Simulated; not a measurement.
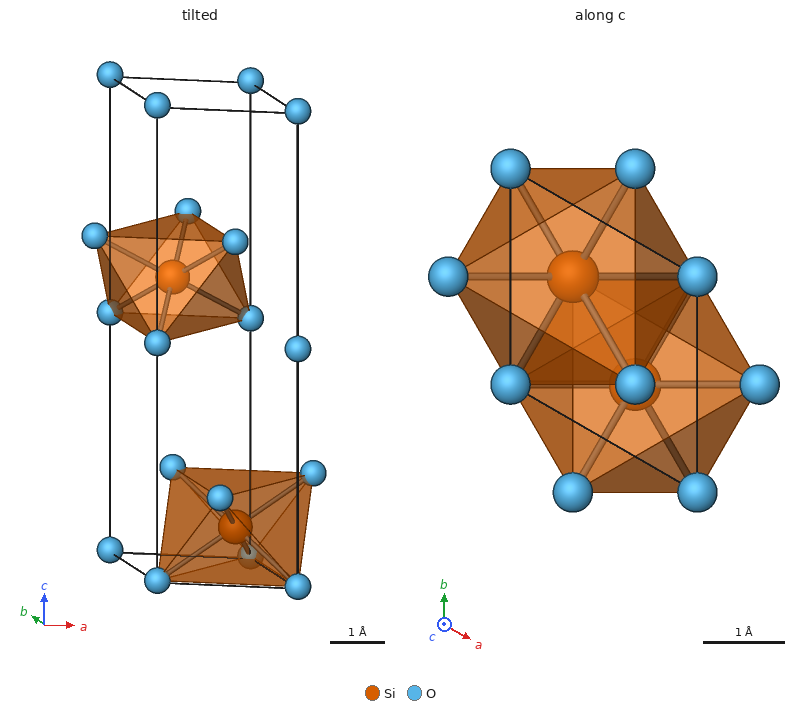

Shown here is a polyhedral view of the crystal, taken slightly off an axis and along the c axis. The wireframe shows the conventional unit cell. Some atoms of the next cells are drawn as well. Cell: a = 2.69 Å, b = 2.69 Å, c = 9.17 Å, α = 90.00°, β = 90.00°, γ = 120.00°.

Origin of the cell: a structure type filled with these elements by a generator (whether the compound takes this form wasn't checked). Earlier steps of the study may have refined or changed the cell and positions. The program was used for an electronic-structure calculation on it.

### In words:

The structure is one of SiO2. The structure has P6_3mc (No. 186) symmetry and a primitive hexagonal lattice. One cell contains 2 Si, 4 O, 6 atoms in all. The polyhedra are SiO6 octahedra; they share edges. The Si atoms are each bonded to six O in a distorted octahedral arrangement at about 1.8 Å. The O atoms are each bonded to three Si in a trigonal pyramidal arrangement at about 1.8 Å. The contacts within bonding distance build SiO2 layers parallel to (001).

Electronic-structure method: DFT r2SCAN, scalar-relativistic, plane waves, PAW. Parameters: a 500 eV plane-wave basis, k-grid 12×12×4, Gaussian smearing of 0.02 eV, no spin polarisation.

### Predict the gap.

An insulator at this level, with a gap of 7.00 eV, indirect.

### List the Bader charges.

Si +3.31 e; O -1.66 e.

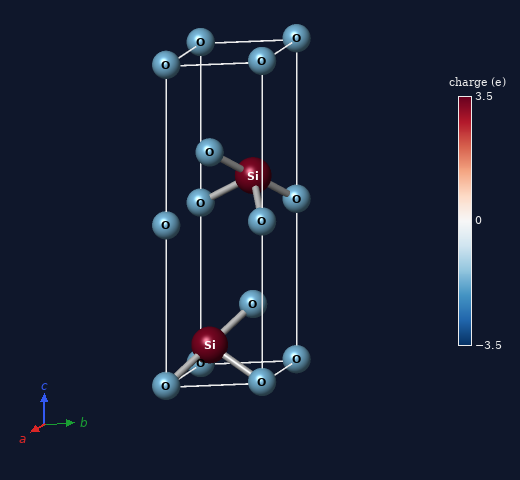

The atoms coloured by those charges. The run's cell of 6 atoms is drawn.

### Is the structure in equilibrium?

No. The largest force is 0.54 eV/Å, on O. The pressure is -4.8 GPa, so the cell would contract.

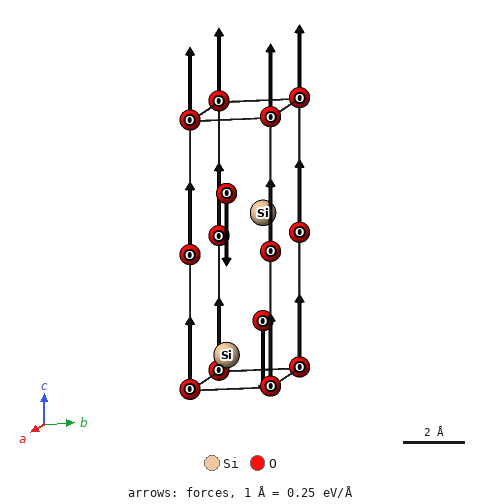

The forces as arrows. The run's cell of 6 atoms is drawn.

The r2SCAN single point behind this (6 atoms in its input) took 68 s of wall time on one thread of AMD EPYC 9R45 (Zen 5), with a peak memory of 0.56 GiB. Launch command: `dft run input.yaml --threads 1 --pin off --max-ram 2560MiB --backend cpu --events-out ev --progress --plain --runs-dir out`. The host was shared with other jobs. The program was a development build.
